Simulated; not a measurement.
**Geometry relaxation of W**

- system: W (P6₃/mmc, 2 atoms in the cell)
- method: DFT PBE, scalar-relativistic, plane waves, PAW, no spin polarisation

The structure was built on a prototype by a generator; it need not be a known phase.

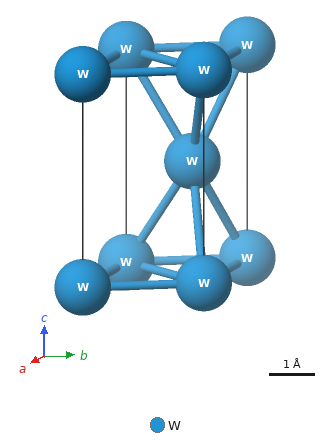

Fig. 1: The starting structure (ball-and-stick view of the cell of the calculation, seen slightly off an axis). Near neighbours in the crystal (not all of them lie inside the picture): W has 12 W at 2.78 to 2.95 Å.

**Results in brief**

```csv
quantity,value
outcome,converged
space group (tolerance 0.01 Å),P6₃/mmc (194)
electrons treated,28
free energy,−20768.6456 eV
Fermi energy,21.200 eV
gap on the k-point mesh,none (metallic)
pressure,0.01 GPa
final volume,33.06 Å³
largest force (length of the vector) at the end,under 0.001 eV/Å
final cell,"a = 2.777 Å, b = 2.777 Å, c = 4.951 Å, α = 90.00°, β = 90.00°, γ = 120.00°"
hardware,"1 thread of AMD EPYC (Zen 3), 189 GiB of memory available, shared host"
wall time,59 s
peak memory,0.41 GiB
```

**Remarks**

Spin–orbit coupling is left out, which matters for W.

**Input file**
```yaml
crystal:
  lattice:
    - [2.776540225, 0.0, 0.0]
    - [-1.3882701125, 2.4045543695, 0.0]
    - [0.0, 0.0, 4.952412709]
  atoms:
    - { symbol: W, position: [0.0, 0.0, 0.0] }
    - { symbol: W, position: [0.3333333333, 0.6666666667, 0.5] }
basis:
  ecutwfc: 420
kpoints:
  mp_grid: { grid: [18, 18, 8] }
hamiltonian:
  xc: pbe
scf:
  occupations: { method: gaussian, width: 0.1 }
output:
  forces: true
  stress: true
  eigenvalues: true
  write_density: true
  write_potential: true
  elf: true
  volumetric_format: npy
relax:
  adjacent_minimum: "off"
  f_tol: 0.005
  max_steps: 80
  cell: { stress_tol: 0.05 }
```

Run as:
```bash
dft run input.yaml --threads 1 --pin off --max-ram 2560MiB --backend cpu --events-out ev --progress --plain --runs-dir out
```

**Log**
```
Engine: dft, x86_64-unknown-linux-gnu
Pseudopotentials: kind: paw
Pseudopotential: W, paw, valence charge 14, recommended cutoff 420 eV (normal), W.paw
Functional definition: PBE
  parameter kappa = 0.804
  parameter beta = 0.06672455060314922
  exchange = pbe_x(kappa = kappa, mu = beta*pi^2/3)
  correlation = pbe_c(beta = beta)
Crystal: 2 atoms, lattice volume = 33.064 Å³
Basis set: ecut = 420 eV, 665 PW (Γ), exchange–correlation on 40×40×72 points (8 copies of the dense FFT grid, shifted against one another)
Bands: 18, of which v1, the nominal top of the filled ones, is band 14 counted from 1 (13 counted from 0)
Symmetry: 24 space group operations
Space group: P63/mmc (ITA 194), of the structure as read, at distance tolerance 3.2e-5 Å
k-points: 185 of 2592
Non-local potential: W, projectors of the file, l = 0: 3, l = 1: 2, l = 2: 2, l = 3: 1
PAW form: soft (Blöchl's): semilocal exchange-correlation on the pseudo side does not see the compensation charge
PAW one-centre angular grid: W, 590 points (default); XC on 64 Gauss nodes
Initial density: superposition of atomic densities (neutral atoms: chi_scale 0, normalization atom), corrected by the library's trained network
Initial wavefunctions: pseudopotential atomic-orbital guess
Functional: x = pbe(κ = 0.804, μ = 0.2195149727645171), c = pbe(β = 0.06672455060314922)
SCF iter   1: F=—  HF=-20768.647902 eV  |F-HF|=—  |Δ(HF+E_count)|=         —  Δρ=6.68e-3  dr2=1.20e-2  ethr=1.77e-3  ⟨swp⟩=5.0  Hψ=14196  notcnv=0
preconditioner: auto → Kerker (q_TF=auto, 2.654 Å⁻¹)  [metal: Δε(μ)=0.003 eV  Ē_g=5.226 eV  σ=0.100 eV  W_gap=0.01  n_scr=10 (ndim 8)  ℏωp=22.4 eV  f_vac=0.000  D(μ)=2.38/eV (n_scr^D=22)]
SCF iter   2: F=—  HF=-20768.646825 eV  |F-HF|=—  |Δ(HF+E_count)|=   1.08e-3  Δρ=4.29e-3  dr2=5.33e-3  ethr=4.30e-5  ⟨swp⟩=1.1  Hψ=4839  notcnv=0
SCF iter   3: F=—  HF=-20768.645593 eV  |F-HF|=—  |Δ(HF+E_count)|=   1.23e-3  Δρ=5.20e-4  dr2=4.53e-5  ethr=1.90e-5  ⟨swp⟩=2.0  Hψ=4415  notcnv=0
SCF iter   4: F=—  HF=-20768.645595 eV  |F-HF|=—  |Δ(HF+E_count)|=   1.96e-6  Δρ=1.12e-4  dr2=3.64e-6  ethr=1.62e-7  ⟨swp⟩=2.1  Hψ=5532  notcnv=0
SCF iter   5: F=—  HF=-20768.645594 eV  |F-HF|=—  |Δ(HF+E_count)|=   7.40e-7  Δρ=2.71e-5  dr2=1.12e-7  ethr=1.30e-8  ⟨swp⟩=2.1  Hψ=4437  notcnv=0
SCF iter   6: F=-20768.645594 eV  HF=-20768.645594 eV  |F-HF|=2.51e-10  |Δ(HF+E_count)|=   3.03e-8  Δρ=2.61e-6  dr2=1.14e-9  ethr=3.57e-10  ⟨swp⟩=8.4  Hψ=19503  notcnv=0
SCF 1 converged in 6 iterations: F = -20768.645594 eV  dr2 = 1.14e-9
  greatest PAW one-centre occupation: 1.000 electrons in one spin orbital (limit 2), on the W atom at site 1 (counted from 0), in its partial waves of l = 0
relax step   1: F+E_penalty+E_count = -20768.64559444 eV  Δ(F+E_penalty+E_count) = +0.000e0 eV  max|allowed force component| = 4.395e-17 eV/Å  Δτ_max = 0.0000 Å  P = -0.050 GPa  Ω = 33.064 Å³  (6 SCF iters, dr2 threshold 1.00e-7 eV, accepted)
Crystal: 2 atoms, lattice volume = 33.032 Å³
Initial density: handed on by an earlier stage of this run
Initial wavefunctions: those handed on with the density
iter 1 solved again at ethr=1.71e-8 eV; its pass at ethr=3.10e-3 eV (dr2=4.80e-6 eV) is discarded
SCF iter   1: F=—  HF=-20768.645592 eV  |F-HF|=—  |Δ(HF+E_count)|=         —  Δρ=1.64e-4  dr2=7.73e-6  ethr=1.71e-8  ⟨swp⟩=2.2  Hψ=17869  notcnv=0
preconditioner: auto → Kerker (q_TF=auto, 2.654 Å⁻¹)  [metal: Δε(μ)=0.018 eV  Ē_g=5.244 eV  σ=0.100 eV  W_gap=0.10  n_scr=10 (ndim 8)  ℏωp=22.4 eV  f_vac=0.000  D(μ)=2.36/eV (n_scr^D=22)]
SCF iter   2: F=—  HF=-20768.645592 eV  |F-HF|=—  |Δ(HF+E_count)|=   2.14e-7  Δρ=9.02e-5  dr2=2.47e-6  ethr=1.71e-8  ⟨swp⟩=1.2  Hψ=3395  notcnv=0
SCF iter   3: F=—  HF=-20768.645591 eV  |F-HF|=—  |Δ(HF+E_count)|=   9.00e-7  Δρ=1.05e-5  dr2=3.04e-8  ethr=8.83e-9  ⟨swp⟩=2.5  Hψ=4368  notcnv=0
iter 4 did not close the SCF: its close was put off for the readings that it lacked (scf_convergence_deferred on its scf_iter line)
SCF iter   4: F=-20768.645591 eV  HF=-20768.645591 eV  |F-HF|=1.20e-10  |Δ(HF+E_count)|=   1.04e-8  Δρ=1.74e-6  dr2=4.52e-10  ethr=1.09e-10  ⟨swp⟩=2.2  Hψ=4750  notcnv=0
iter 5 did not close the SCF: its close was put off for the readings that it lacked (scf_convergence_deferred on its scf_iter line)
SCF iter   5: F=-20768.645591 eV  HF=-20768.645591 eV  |F-HF|=7.28e-12  |Δ(HF+E_count)|=  1.27e-10  Δρ=2.22e-7  dr2=8.93e-12  ethr=1.62e-12  ⟨swp⟩=2.3  Hψ=4951  notcnv=0
SCF iter   6: F=-20768.645591 eV  HF=-20768.645591 eV  |F-HF|=7.28e-12  |Δ(HF+E_count)|=  7.28e-12  Δρ=2.89e-8  dr2=1.44e-13  ethr=1.00e-12  ⟨swp⟩=4.3  Hψ=13782  notcnv=0
SCF 2 converged in 6 iterations: F = -20768.645591 eV  dr2 = 1.44e-13
relax step   2: F+E_penalty+E_count = -20768.64559092 eV  Δ(F+E_penalty+E_count) = +3.517e-6 eV  max|allowed force component| = 6.939e-18 eV/Å  Δτ_max = 0.0000 Å  P = +0.193 GPa  Ω = 33.032 Å³  energy of the carried Pulay correction = +1.366e-5 eV  (6 SCF iters, rejected (line search))
Crystal: 2 atoms, lattice volume = 33.056 Å³
iter 1 solved again at ethr=7.84e-9 eV; its pass at ethr=3.10e-3 eV (dr2=2.20e-6 eV) is discarded
SCF iter   1: F=—  HF=-20768.645600 eV  |F-HF|=—  |Δ(HF+E_count)|=         —  Δρ=1.11e-4  dr2=3.46e-6  ethr=7.84e-9  ⟨swp⟩=2.3  Hψ=17899  notcnv=0
preconditioner: auto → Kerker (q_TF=auto, 2.654 Å⁻¹)  [metal: Δε(μ)=0.022 eV  Ē_g=5.240 eV  σ=0.100 eV  W_gap=0.12  n_scr=10 (ndim 8)  ℏωp=22.4 eV  f_vac=0.000  D(μ)=2.36/eV (n_scr^D=22)]
SCF iter   2: F=—  HF=-20768.645601 eV  |F-HF|=—  |Δ(HF+E_count)|=   1.13e-6  Δρ=6.10e-5  dr2=1.11e-6  ethr=7.84e-9  ⟨swp⟩=1.1  Hψ=3401  notcnv=0
SCF iter   3: F=—  HF=-20768.645601 eV  |F-HF|=—  |Δ(HF+E_count)|=   4.01e-7  Δρ=6.95e-6  dr2=1.32e-8  ethr=3.97e-9  ⟨swp⟩=2.5  Hψ=4363  notcnv=0
SCF iter   4: F=—  HF=-20768.645601 eV  |F-HF|=—  |Δ(HF+E_count)|=   4.52e-9  Δρ=1.12e-6  dr2=1.78e-10  ethr=4.72e-11  ⟨swp⟩=2.3  Hψ=4814  notcnv=0
iter 5 did not close the SCF: its close was put off for the readings that it lacked (scf_convergence_deferred on its scf_iter line)
SCF iter   5: F=-20768.645601 eV  HF=-20768.645601 eV  |F-HF|=1.09e-11  |Δ(HF+E_count)|=  4.73e-11  Δρ=1.41e-7  dr2=3.74e-12  ethr=1.00e-12  ⟨swp⟩=2.2  Hψ=4834  notcnv=0
SCF iter   6: F=-20768.645601 eV  HF=-20768.645601 eV  |F-HF|=0.00e0  |Δ(HF+E_count)|=  3.64e-12  Δρ=1.95e-8  dr2=6.94e-14  ethr=1.00e-12  ⟨swp⟩=4.1  Hψ=13458  notcnv=0
SCF 3 converged in 6 iterations: F = -20768.645601 eV  dr2 = 6.94e-14
relax step   3: F+E_penalty+E_count = -20768.64560066 eV  Δ(F+E_penalty+E_count) = -6.219e-6 eV  max|allowed force component| = 9.483e-17 eV/Å  Δτ_max = 0.0000 Å  P = +0.006 GPa  Ω = 33.056 Å³  energy of the carried Pulay correction = +3.325e-6 eV  (6 SCF iters, accepted)
Initial wavefunctions: pseudopotential atomic-orbital guess (no wavefunctions were taken with the density)
iter 1 solved again at ethr=2.98e-8 eV; its pass at ethr=3.10e-3 eV (dr2=8.35e-6 eV) is discarded
SCF iter   1: F=—  HF=-20768.645597 eV  |F-HF|=—  |Δ(HF+E_count)|=         —  Δρ=6.41e-7  dr2=5.46e-11  ethr=2.98e-8  ⟨swp⟩=3.5  Hψ=23302  notcnv=0
eigensolver tolerance schedule: the retry pair's looser diagonalisation over-reported the residual by 152884.13 of it (diagonalisation noise at an unbounded share of the residual, at the tolerance the schedule requests for it); recorded, not acted on — ethr = c·dr2/N_el stays at c = 1.0e-1
preconditioner: auto → Kerker (q_TF=auto, 2.654 Å⁻¹)  [metal: Δε(μ)=0.021 eV  Ē_g=5.240 eV  σ=0.100 eV  W_gap=0.12  n_scr=10 (ndim 8)  ℏωp=22.4 eV  f_vac=0.000  D(μ)=2.36/eV (n_scr^D=22)]
SCF iter   2: F=—  HF=-20768.645599 eV  |F-HF|=—  |Δ(HF+E_count)|=   2.09e-6  Δρ=3.15e-7  dr2=6.87e-12  ethr=1.00e-12  ⟨swp⟩=3.7  Hψ=8263  notcnv=0
iter 3 did not close the SCF: its close was put off for the readings that it lacked (scf_convergence_deferred on its scf_iter line)
SCF iter   3: F=-20768.645599 eV  HF=-20768.645599 eV  |F-HF|=0.00e0  |Δ(HF+E_count)|=    0.00e0  Δρ=2.05e-7  dr2=3.22e-12  ethr=1.00e-12  ⟨swp⟩=1.0  Hψ=3330  notcnv=0
iter 4 did not close the SCF: its close was put off for the readings that it lacked (scf_convergence_deferred on its scf_iter line)
SCF iter   4: F=-20768.645599 eV  HF=-20768.645599 eV  |F-HF|=3.64e-12  |Δ(HF+E_count)|=  3.64e-12  Δρ=2.33e-8  dr2=1.22e-13  ethr=1.00e-12  ⟨swp⟩=1.0  Hψ=3330  notcnv=0
iter 5 did not close the SCF: its close was put off for the readings that it lacked (scf_convergence_deferred on its scf_iter line)
SCF iter   5: F=-20768.645599 eV  HF=-20768.645599 eV  |F-HF|=3.64e-12  |Δ(HF+E_count)|=  3.64e-12  Δρ=1.07e-8  dr2=2.72e-14  ethr=1.00e-12  ⟨swp⟩=1.0  Hψ=3330  notcnv=0
iter 6 did not close the SCF: its close was put off for the readings that it lacked (scf_convergence_deferred on its scf_iter line)
SCF iter   6: F=-20768.645599 eV  HF=-20768.645599 eV  |F-HF|=1.46e-11  |Δ(HF+E_count)|=    0.00e0  Δρ=4.92e-9  dr2=4.18e-15  ethr=1.00e-12  ⟨swp⟩=1.0  Hψ=3330  notcnv=0
SCF iter   7: F=-20768.645599 eV  HF=-20768.645599 eV  |F-HF|=3.64e-12  |Δ(HF+E_count)|=  1.09e-11  Δρ=2.66e-9  dr2=1.38e-15  ethr=1.00e-12  ⟨swp⟩=2.0  Hψ=8396  notcnv=0
SCF 4 converged in 7 iterations: F = -20768.645599 eV  dr2 = 1.38e-15
relax step   4: F+E_penalty+E_count = -20768.64559897 eV  Δ(F+E_penalty+E_count) = +1.689e-6 eV  max|allowed force component| = 9.021e-17 eV/Å  Δτ_max = 0.0000 Å  P = +0.006 GPa  Ω = 33.056 Å³  stress off target by 9.49e-3 GPa  SCF on the basis re-selected at this cell (its energy is not comparable with the rows above)  (7 SCF iters)
```

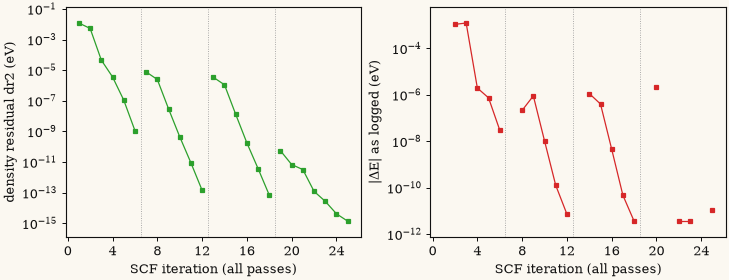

Fig. 2: Convergence of the self-consistent field: density residual dr2 and size of the energy change against the SCF iteration. The dotted lines part the SCF passes of the relaxation: geometry steps, rejected trials and re-solves on a re-selected basis. The passes take 6, 6, 6 and 7 iterations.

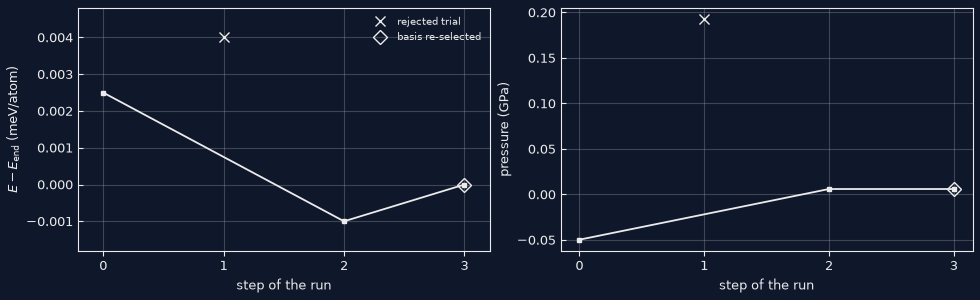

Fig. 3: Progress of the relaxation, step by step (the first geometry is step 0 here and step 1 in the log). After 2 geometry steps the energy has fallen by next to nothing (0.0 meV per atom). All forces vanish by symmetry, so only the cell relaxes. The pressure goes from −0.05 to 0.01 GPa. The line search rejected the trial step at point 1 (counted from 0) and went back. No atom moves by more than 0.005 Å relative to the cell. The space group stays P6_3/mmc (No. 194). A last SCF at the same geometry on a re-selected plane-wave basis shifts the energy by +0.0 meV per atom. (Atoms are counted from 1 in the order of the input.)

```
basis re-selected at this cell: Δ(F+E_penalty+E_count) = +1.689e-6 eV, ΔP = -0.000 GPa vs the last step (what re-selecting the basis moved, of the pressure what is left beyond the Pulay correction that the steps carried, after the strain that the cell walked since its last selection, with what the two solves' SCF thresholds leave and, on support functions, any second-order correction that the steps lacked; it is no measure of the basis error at this ecutwfc). This SCF's stress stands 9.49e-3 GPa from its target on what of the cell is left free (relax.cell.stress_tol is 5.00e-2 GPa) and its largest allowed force component is 9.02e-17 eV/Å (relax.f_tol is 5.00e-3 eV/Å): within both
SCF converged after 7 iterations
Free energy (F): -20768.645599 eV
Harris-Foulkes:  -20768.645599 eV  (|F-HF|=3.64e-12)
Internal energy: -20768.633812 eV  (E = F + TS)
E sigma→0 (E₀):  -20768.639706 eV
Entropy (-TS):   -0.011787 eV (-5.893 meV/atom)
Fermi energy:    21.199672 eV
--- Per-component energies (eV) ---
  E_band       = -188.888690
  E_kinetic    = 898.121403
  E_local      = -1265.884808  (includes V_loc(G=0)·N_el)
  E_nonlocal   = 1.489867
  E_hartree    = 451.703814
  E_xc         = -532.880047
  E_vxc        = -476.282828  (∫ρ·V_xc dr)
  E_paw        = -17124.856588  (= ΣΔE_a)
  E_vpaw       = -249.739833  (= ΣTr[D̂ρ^β])
  E_aug_tail   = -0.000118  (compensation charges beyond the density's cutoff)
  E_ewald      = -3196.327336
  E_smearing   = -0.011787  (= −TS)
  E_closure    = 0.000000  (closes the sum)
  Σ components = -20768.645599   (vs F -20768.645599, Δ=0.00e0)
--- Forces (eV/Å), atoms counted from 1 ---
  atom   1  W     -0.00000000     0.00000000    -0.00000000
  atom   2  W     -0.00000000    -0.00000000     0.00000000
  max |Σ_I F_I| component: 4.16e-17 eV/Å
--- Stress (GPa, compression-positive) ---
        0.009491       0.000000       0.000000
        0.000000       0.009491      -0.000000
        0.000000      -0.000000      -0.001014
  P = ⅓ Tr σ = 0.0060 GPa (0.060 kbar)
--- Band table (eV; the first three rows and the last of 185) ---
  k-point 0: bands = ["-52.4921", "-52.4231", "-17.2406", "-16.3473", "-16.1529", "-16.1529", "-16.0623", "-16.0623", "12.1800", "15.3465", "19.5206", "20.7834", "20.7834", "20.9040", "21.3500", "21.3500", "23.2159", "23.2159"]
  k-point 1: bands = ["-52.4895", "-52.4257", "-17.2083", "-16.3832", "-16.1495", "-16.1495", "-16.0658", "-16.0658", "12.3277", "15.3046", "19.4570", "20.5829", "20.7625", "20.7625", "21.2928", "21.2928", "23.3543", "23.3543"]
  k-point 2: bands = ["-52.4821", "-52.4332", "-17.1159", "-16.4847", "-16.1397", "-16.1397", "-16.0757", "-16.0757", "12.7509", "15.1349", "19.2970", "19.9001", "20.7319", "20.7319", "21.1476", "21.1476", "23.7200", "23.7200"]
  k-point 184: bands = ["-52.3450", "-52.3450", "-17.0233", "-17.0233", "-16.8960", "-16.8960", "-16.4799", "-16.4799", "17.7720", "17.7720", "18.4135", "18.4135", "19.8570", "19.8570", "21.8344", "21.8344", "25.5226", "25.5226"]
--- Relaxed structure (3 steps of the walk, 2 accepted, 1 SCFs on fresh bases) ---
  F+E_penalty+E_count = -20768.64559897 eV   max|allowed force component| = 9.021e-17 eV/Å   (the final SCF, on the basis selected at the relaxed cell)
  cell:  # Å, volume = 33.0562 Å³
    - [2.776575648415422, 0.0, 1.2833288805230639e-20]
    - [-1.388287824207711, 2.4045850470570054, -6.416644402615416e-21]
    - [2.2890265375866848e-20, -1.9811358451688255e-34, 4.951112462490239]
  atoms:
    - { symbol: W, position: [9.251858539620032e-18, -5.0885221963063393e-17, 1.7621451549555545e-35] }
    - { symbol: W, position: [0.3333333333333333, 0.6666666666666666, 0.49999999999999994] }
```

**Trajectory as extended XYZ (Å, eV, eV/Å), 4 frames, from step=1 to step=4**
```
2
Lattice="2.7765 0.0000 0.0000 -1.3883 2.4046 0.0000 0.0000 0.0000 4.9524" Properties=species:S:1:pos:R:3:forces:R:3 step=1 energy=-20768.64559 pressure_GPa=-0.05
W     0.0000    0.0000    0.0000    0.0000   0.0000   0.0000
W     0.0000    1.6030    2.4762    0.0000   0.0000   0.0000
2
Lattice="2.7764 0.0000 0.0000 -1.3882 2.4044 0.0000 0.0000 0.0000 4.9480" Properties=species:S:1:pos:R:3:forces:R:3 step=2 energy=-20768.64559 pressure_GPa=0.19 accepted=F
W     0.0000    0.0000    0.0000    0.0000   0.0000   0.0000
W     0.0000    1.6030    2.4740    0.0000   0.0000   0.0000
2
Lattice="2.7766 0.0000 0.0000 -1.3883 2.4046 0.0000 0.0000 0.0000 4.9511" Properties=species:S:1:pos:R:3:forces:R:3 step=3 energy=-20768.64560 pressure_GPa=0.01
W     0.0000    0.0000    0.0000    0.0000   0.0000   0.0000
W     0.0000    1.6031    2.4756    0.0000   0.0000   0.0000
2
Lattice="2.7766 0.0000 0.0000 -1.3883 2.4046 0.0000 0.0000 0.0000 4.9511" Properties=species:S:1:pos:R:3:forces:R:3 step=4 energy=-20768.64560 pressure_GPa=0.01
W     0.0000    0.0000    0.0000    0.0000   0.0000   0.0000
W     0.0000    1.6031    2.4756    0.0000   0.0000   0.0000
```

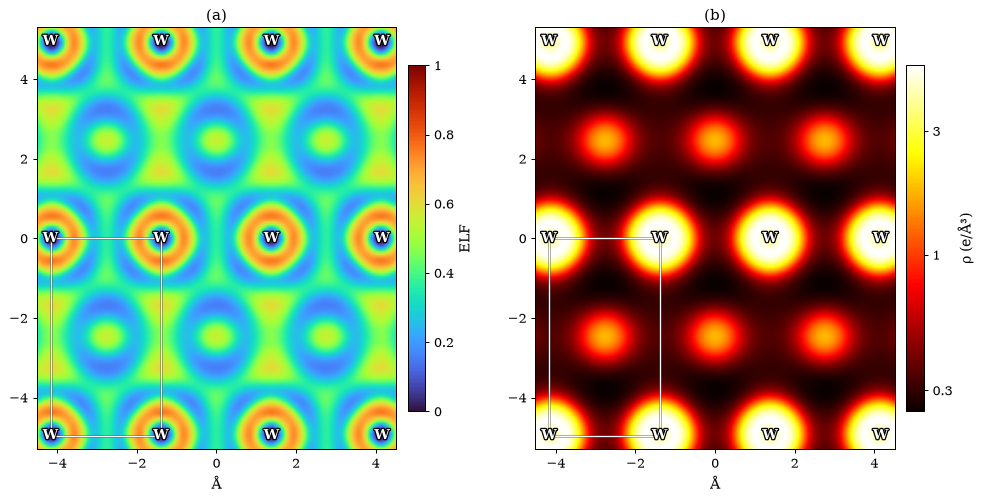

Fig. 4: (a) electron localisation function; (b) valence charge density (pseudo) on the (100) plane of the conventional cell. Atoms in the plane: W. W–W (2.78 Å): ρ at the midpoint is about 0.4 e/Å³; the ELF is about 0.35 at the midpoint, which marks nearly free electrons, as in a simple metal. Away from the nuclei the density in this plane falls to 0.25 e/Å³ at its lowest. The strong features right at W lie inside the PAW spheres (semicore, d or f shells) and say nothing about bonding. The fields are those of the smooth PAW valence density.

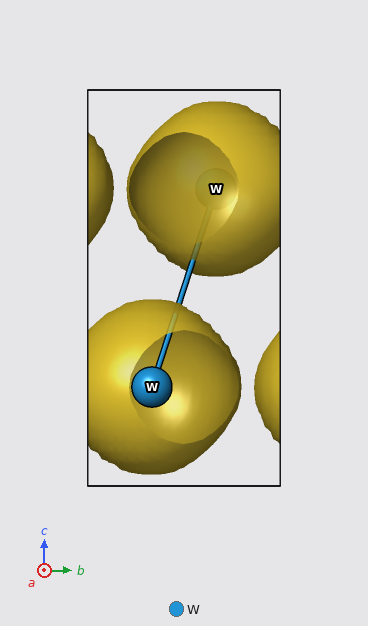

Fig. 5: Isosurface of the valence charge density (pseudo) at 0.5 e/Å³ (yellow), seen along the a axis. Sticks mark near contacts. The outline is the cell set on symmetry axes. At this value the density breaks into separate islands; it holds about 75 % of the electrons treated as valence (semicore included). It is pinched off along the W–W (2.78 Å) and W–W (2.95 Å) contacts. On the grid the lowest density along these lines, outside the cores, is 0.4 e/Å³ (W–W, 2.78 Å) and 0.31 e/Å³ (W–W, 2.95 Å).
